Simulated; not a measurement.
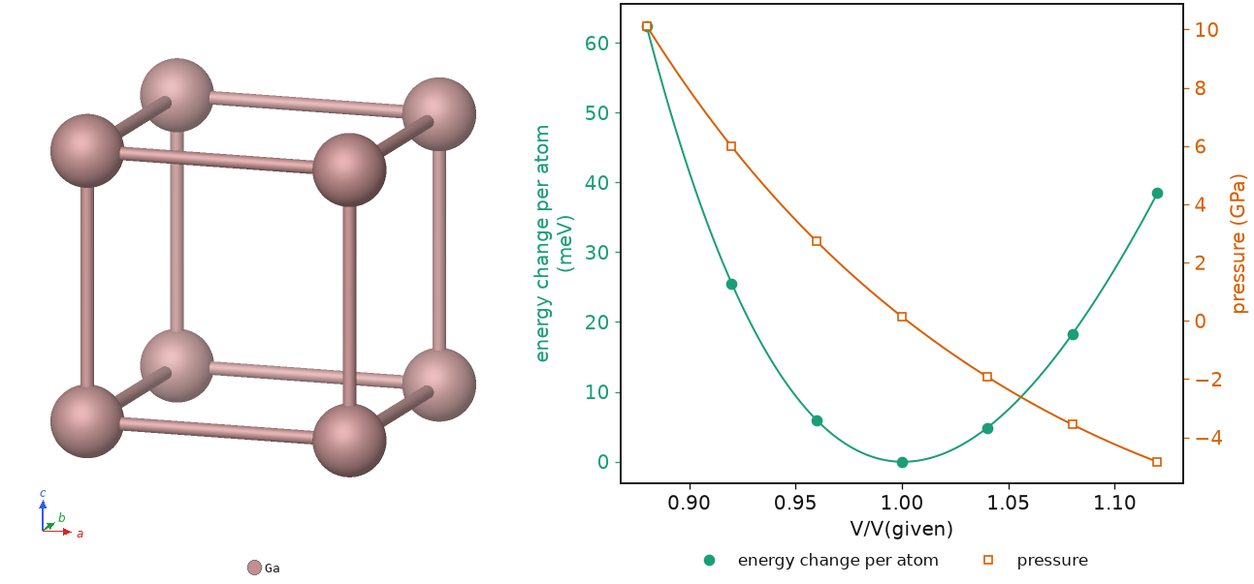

The picture above shows the energy change per atom and pressure against V/V(given) for Ga, space group Pm-3m (No. 221). The conventional cell is drawn beside the plot.

Cell as given: a = 2.658 Å, b = 2.658 Å, c = 2.658 Å, α = 90.00°, β = 90.00°, γ = 90.00°; 1 atom.

Method: plane-wave DFT, scalar-relativistic PAW made under PBE with cores redone for the functional, no dispersion; the given relaxed cell is scaled uniformly, energy at zero smearing counts from the unscaled cell, pressure at the given Fermi-Dirac smearing is positive in compression. Level: PBEsol, no spin polarisation.

| setting | value |
| --- | --- |
| wave cutoff | 420 eV |
| smearing width | 0.1 eV |
| k mesh | 13×13×13 |

V(given) is 18.79 Å³/atom.

How stiff is the solid, and where is its volume at rest?

A third-order Birch–Murnaghan fit gives V0 = 18.79 Å³/atom, B0 = 57.3 GPa and B′ = 4.8.

Read off the course of the pressure.

It falls from 10.13 GPa at V/V(given) 0.88 to −4.84 GPa at 1.12, and changes sign near 1.00.

Time and hardware: 7 timed runs behind this (PBEsol equation of state) took 0.74 to 0.94 s of wall time each (median 0.79 s), on 2 threads of Arm Neoverse V1. The hosts were shared with other jobs. The program was a development build.
